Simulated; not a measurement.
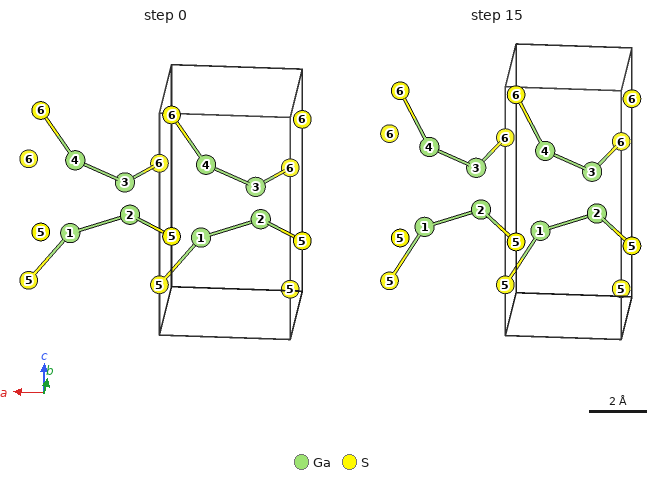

The structure of crystalline Ga2S (built on the random type) before (left) and after (right) a relaxation, at one scale.

Style: ball-and-stick. Shown: the cell of the calculation, repeated 2 × 1 × 1 with one cell outlined, from a free direction.

Case: random cell with space group P-42m (No. 111).

All numbers below come from an electronic-structure code, DFT PBE, scalar-relativistic, plane waves, PAW.

The input:
```yaml
crystal:
  lattice:
    - [4.6130538283, 0.0, 0.0]
    - [0.0, 4.6130538283, 0.0]
    - [0.0, 0.0, 8.3931774867]
  atoms:
    - { symbol: Ga, position: [0.7090097227, 0.2909902773, 0.3815937767] }
    - { symbol: Ga, position: [0.2909902773, 0.7090097227, 0.3815937767] }
    - { symbol: Ga, position: [0.2909902773, 0.2909902773, 0.6184062233] }
    - { symbol: Ga, position: [0.7090097227, 0.7090097227, 0.6184062233] }
    - { symbol: S, position: [0.0, 0.0, 0.2264523379] }
    - { symbol: S, position: [0.0, 0.0, 0.7735476621] }
basis:
  ecutwfc: 420
kpoints:
  mp_grid: { grid: [8, 8, 6] }
hamiltonian:
  xc: pbe
scf:
  occupations: { method: gaussian, width: 0.1 }
output:
  forces: true
  stress: true
  eigenvalues: true
relax:
  adjacent_minimum: "off"
  f_tol: 0.01
  max_steps: 80
  cell: { stress_tol: 0.05 }
```

Launched with:
```bash
dft run input.yaml --threads 1 --pin off --max-ram 2560MiB --backend cpu --events-out ev --progress --plain --runs-dir out
```

Q: Summarise the run.

A: Over 12 accepted moves (15 points after the start) the energy falls by 0.231 eV per cell of the calculation. The largest force component goes from 0.028 to 0.0004 eV/Å. Pressure: −0.17 GPa at the start and 0.00 GPa at the end. The line search rejected the trial step at point 5 of the run, counted from 0. At 2 points the geometry stayed and the basis and grid were re-selected for the new cell (energy shift of 1.1 meV per cell of the calculation at most each time). The largest moves relative to the cell, 0.21 Å, are those of S5 and S6. S5 goes along −c. Largest moves by element: S 0.21 Å, Ga 0.09 Å. The drawn cell changes as follows: a = b 4.613 → 4.087 Å (−11.4 %), c 8.393 → 9.404 Å (+12.0 %); the volume changes by −12.1 %. Some distances before and after: Ga1–Ga2 2.727 → 2.577 Å, Ga1–S5 2.302 → 2.287 Å. Among the angles between lasting bonds that change: Ga1–S5–Ga2 111.1° → 88.9°, Ga2–Ga1–S5 145.6° → 134.4°. The space group stays P-42m (No. 111). Cost: 13 min on 1 thread of Arm Neoverse V2, with other jobs on the host, peak memory 0.57 GiB.

Limits of the set-up: without a dispersion correction the spacing of layers or molecules that only dispersion holds together is unreliable.
